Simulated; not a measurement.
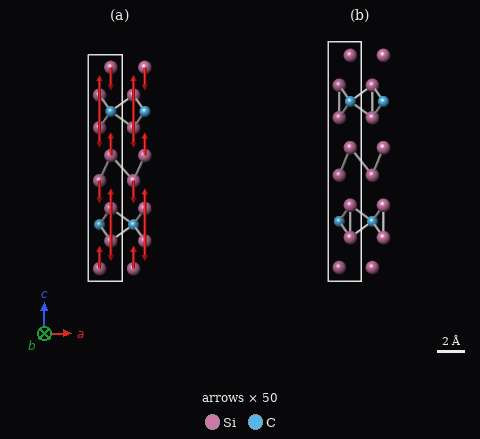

The structure of crystalline Si$_{4}$C (a generated structure, set up in P6_3/mmc) before (left) and after (right) a relaxation, at one scale. The red arrows give the displacements (the part carried along by the change of the cell is left out), 50 times their true length.

Style: ball-and-stick. Shown: the cell of the calculation, repeated 2 × 1 × 1 with one cell outlined, along the b axis.

Theory: DFT PBE, scalar-relativistic, plane waves, PAW.

Input
```yaml
crystal:
  lattice:
    - [2.9307391716, 0.0, 0.0]
    - [-1.4653695858, 2.5380945745, 0.0]
    - [0.0, 0.0, 16.9264944325]
  atoms:
    - { symbol: Si, position: [0.3333333333, 0.6666666667, 0.8219789074] }
    - { symbol: Si, position: [0.3333333333, 0.6666666667, 0.0556677553] }
    - { symbol: Si, position: [0.3333333333, 0.6666666667, 0.4443322447] }
    - { symbol: Si, position: [0.3333333333, 0.6666666667, 0.6780210926] }
    - { symbol: Si, position: [0.6666666667, 0.3333333333, 0.9443322447] }
    - { symbol: Si, position: [0.6666666667, 0.3333333333, 0.1780210926] }
    - { symbol: Si, position: [0.6666666667, 0.3333333333, 0.3219789074] }
    - { symbol: Si, position: [0.6666666667, 0.3333333333, 0.5556677553] }
    - { symbol: C, position: [0.3333333333, 0.6666666667, 0.25] }
    - { symbol: C, position: [0.6666666667, 0.3333333333, 0.75] }
basis:
  ecutwfc: 420
kpoints:
  mp_grid: { grid: [12, 12, 4] }
hamiltonian:
  xc: pbe
scf:
  occupations: { method: gaussian, width: 0.1 }
output:
  forces: true
  stress: true
  eigenvalues: true
  write_density: true
  write_potential: true
  elf: true
  volumetric_format: npy
relax:
  adjacent_minimum: "off"
  f_tol: 0.01
  max_steps: 80
  cell: { stress_tol: 0.05 }
```

Run as
```bash
dft run input.yaml --threads 1 --pin off --max-ram 2560MiB --backend cpu --events-out ev --progress --plain --runs-dir out
```

> What changed between the two?

After 6 accepted moves (10 points after the start) the energy has fallen by 17.6 meV per atom. Largest force component: 0.11 eV/Å at the start, 0.00042 eV/Å at the end. The pressure goes from −0.20 to 0.00 GPa. The line search rejected the trial steps at points 3, 6 of the run, counted from 0. At 2 points the geometry stayed and the basis and grid were re-selected for the new cell (energy shift of 0.4 meV per atom at most each time). The largest moves relative to the cell, 0.079 Å, are those of Si1, Si4, Si6 and Si7. Si4 goes along +c. C stays in place. The drawn cell changes as follows: a = b 2.931 → 2.857 Å (−2.5 %), c 16.926 → 17.919 Å (+5.9 %); the volume changes by +0.6 %. Near-neighbour distances that change, for instance: Si2–Si5 2.533 → 2.642 Å, Si1–C10 2.085 → 2.046 Å, Si1–Si4 2.437 → 2.422 Å. Among the angles between lasting bonds that change: Si8–Si3–Si8 70.7° → 65.5°. The space group stays P6_3/mmc (No. 194).

Time and hardware: the PBE cell relaxation behind this (10 atoms in its input) took 2 min of wall time on one thread of Intel Xeon Platinum 8488C (Sapphire Rapids), with a peak memory of 0.51 GiB. The host was shared, and the program was a development build.
